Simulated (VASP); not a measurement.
# What a change does: band-structure calculation on SnO₂

System: SnO₂ (Fm-3m, 3 atoms in the cell).
Method of the first run: DFT, r2SCAN, plane waves, PAW (VASP 6.6.1).

The structure was built on a prototype by a generator. The geometry comes from this level: r2SCAN (a point of a series of strains). 

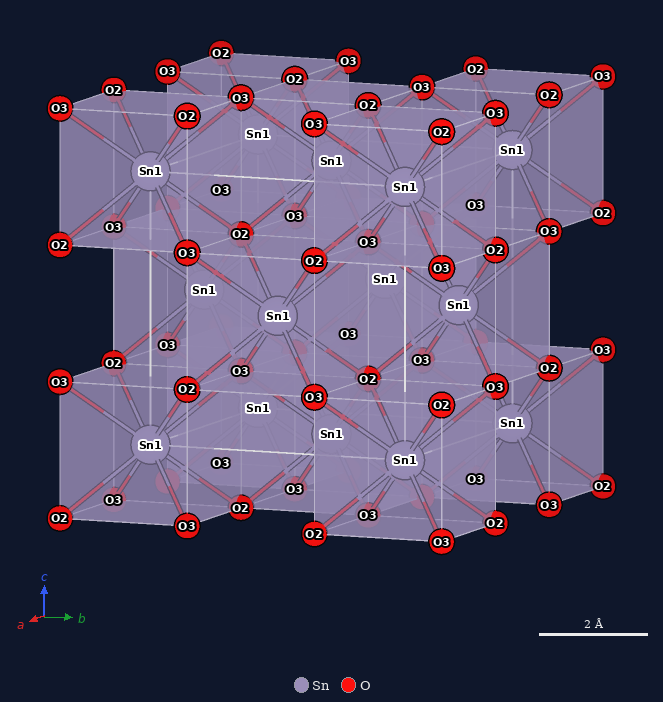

Fig. 1: The input geometry (polyhedral view of the cell 4 times as large as that of the calculation, set on its symmetry axes, seen slightly off an axis; polyhedra are completed across the faces of the cell; atoms are numbered from 1 in the order of the input).

### INCAR, the first run
```
ENCUT = 520.000000
SIGMA = 0.020000
EDIFF = 1.00e-07
ALGO = Normal
METAGGA = R2SCAN
PREC = Accurate
IBRION = -1
ISIF = 2
ISMEAR = -1
NBANDS = 20
NELM = 120
NSW = 0
LASPH = .TRUE.
LCHARG = .FALSE.
LWAVE = .FALSE.
LREAL = .FALSE.
```

### KPOINTS, the first run
```
KPOINTS created by Atomic Simulation Environment
0
Gamma
8 8 8
0 0 0
```

### KPOINTS_OPT, the first run
```
special points
6
Reciprocal
0.0000000000 0.0000000000 0.0000000000 1
0.5000000000 0.0000000000 0.5000000000 1
0.6250000000 0.2500000000 0.6250000000 1
0.3750000000 0.3750000000 0.7500000000 1
0.5000000000 0.5000000000 0.5000000000 1
0.5000000000 0.2500000000 0.7500000000 1
```

### POSCAR, the first run
```
Sn O
 1.0000000000000000
     0.0000000000000000    2.5595616801999999    2.5595616801999999
     2.5595616801999999    0.0000000000000000    2.5595616801999999
     2.5595616801999999    2.5595616801999999    0.0000000000000000
 Sn  O
   1   2
Cartesian
  0.0000000000000000  0.0000000000000000  0.0000000000000000
  1.2797808400999999  1.2797808400999999  1.2797808400999999
  3.8393425202999998  3.8393425202999998  3.8393425202999998
```

Command:
```bash
mpirun -np 1 vasp_std
```

Hardware: 1 CPU thread, shared host.

### OSZICAR and lines of OUTCAR (the first run)
```
N       E                     dE             d eps       ncg     rms          rms(c)
DAV:   1     0.220034211986E+03    0.22003E+03   -0.13749E+04  1284   0.206E+03
DAV:   2    -0.240056370578E+02   -0.24404E+03   -0.23060E+03  1236   0.516E+02
DAV:   3    -0.502736910113E+02   -0.26268E+02   -0.25977E+02  1336   0.140E+02
DAV:   4    -0.509736288600E+02   -0.69994E+00   -0.69944E+00  1288   0.239E+01
DAV:   5    -0.509899864430E+02   -0.16358E-01   -0.16356E-01  1448   0.377E+00    0.104E+01
DAV:   6    -0.412994870655E+02    0.96905E+01   -0.66788E+00  1656   0.586E+01    0.419E+00
DAV:   7    -0.414432252867E+02   -0.14374E+00   -0.11407E+00  1292   0.891E+00    0.235E+00
[...]
       N       E                     dE             ncg
DAV:   1     0.146852688941E+04   -0.44921E+04      272
DAV:   2     0.888602473984E+02   -0.13797E+04      268
DAV:   3    -0.564141109443E+02   -0.14527E+03      272
DAV:   4    -0.605041429450E+02   -0.40900E+01      264
DAV:   5    -0.606104558491E+02   -0.10631E+00      280
DAV:   6    -0.606156760350E+02   -0.52202E-02      312
DAV:   7    -0.606157791723E+02   -0.10314E-03      312
DAV:   8    -0.606157829244E+02   -0.37521E-05      312
DAV:   9    -0.606157829388E+02   -0.14447E-07      176
[... from OUTCAR:]
   NELECT =      26.0000    total number of electrons
 E-fermi :   7.5532
  free  energy   TOTEN  =       -41.4705353871 eV
  energy  without entropy=      -41.4705353778  energy(sigma->0) =      -41.47053538
```

For the second run the input was changed thus:
```diff
-ALGO = Normal
-METAGGA = R2SCAN
+GGA = PE
```

How does the second run compare with the first run?

The total energies belong to different methods, so their difference says nothing on which is more stable or more accurate. The gap of 0.54 eV on the mesh closes. The pressure goes from −5.29 to 3.43 GPa. The functional changes from R2SCAN to PBE. The SCF takes 14 iterations against 16.

### OSZICAR and lines of OUTCAR (the second run)
```
N       E                     dE             d eps       ncg     rms          rms(c)
DAV:   1     0.244693083523E+03    0.24469E+03   -0.13503E+04  1280   0.203E+03
DAV:   2     0.525651293364E+01   -0.23944E+03   -0.22661E+03  1236   0.507E+02
DAV:   3    -0.203595888061E+02   -0.25616E+02   -0.25326E+02  1308   0.136E+02
DAV:   4    -0.210488880454E+02   -0.68930E+00   -0.68878E+00  1300   0.235E+01
DAV:   5    -0.210639913187E+02   -0.15103E-01   -0.15102E-01  1416   0.362E+00    0.108E+01
DAV:   6    -0.179025919501E+02    0.31614E+01   -0.11161E+01  1740   0.570E+01    0.385E+00
DAV:   7    -0.179247734534E+02   -0.22182E-01   -0.67134E-01  1248   0.593E+00    0.194E+00
[...]
DAV:   1     0.153422860590E+04   -0.44264E+04      272
DAV:   2     0.202916211778E+03   -0.13313E+04      264
DAV:   3     0.569382712672E+02   -0.14598E+03      276
DAV:   4     0.529845119697E+02   -0.39538E+01      268
DAV:   5     0.528914806566E+02   -0.93031E-01      288
DAV:   6     0.528876322367E+02   -0.38484E-02      296
DAV:   7     0.528874651571E+02   -0.16708E-03      308
DAV:   8     0.528874595122E+02   -0.56449E-05      264
DAV:   9     0.528874592572E+02   -0.25492E-06      212
DAV:  10     0.528874592540E+02   -0.32014E-08      168
[... from OUTCAR:]
   NELECT =      26.0000    total number of electrons
 E-fermi :   7.6293
  free  energy   TOTEN  =       -17.9102634532 eV
  energy  without entropy=      -17.9099836756  energy(sigma->0) =      -17.91012356
```

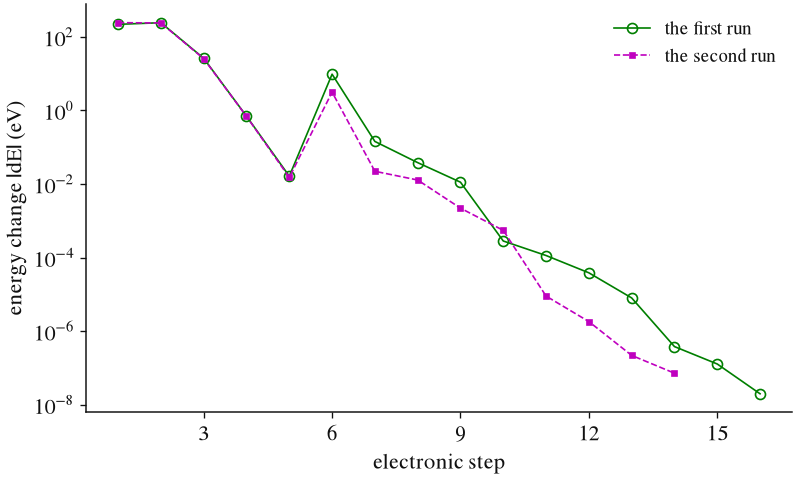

Fig. 2: Convergence of the two runs: energy change |dE| against the electronic step. The first run takes 16 steps in all, and the second run takes 14.

### The two runs side by side

```csv
quantity,the first run,the second run
outcome,converged,converged
free energy per atom (eV),−13.8235,−5.9701
gap on the mesh (eV),0.54,0.00
pressure (GPa),−5.29,3.43
largest force (eV/Å),0.000,0.000
SCF iterations,16,14
irreducible k-points,29,29
```

For the first run: The cell is under a tension of 5.3 GPa at this level, so it is not at its volume of zero pressure.

Wall times with 3 atoms in the input: PBE single point, 11 s; r2SCAN single point, 51 s. They ran on one MPI rank of Intel Xeon 6975P-C. The times give a sense of scale, and aren't a controlled comparison. The machines were shared with other jobs, which can slow a run.
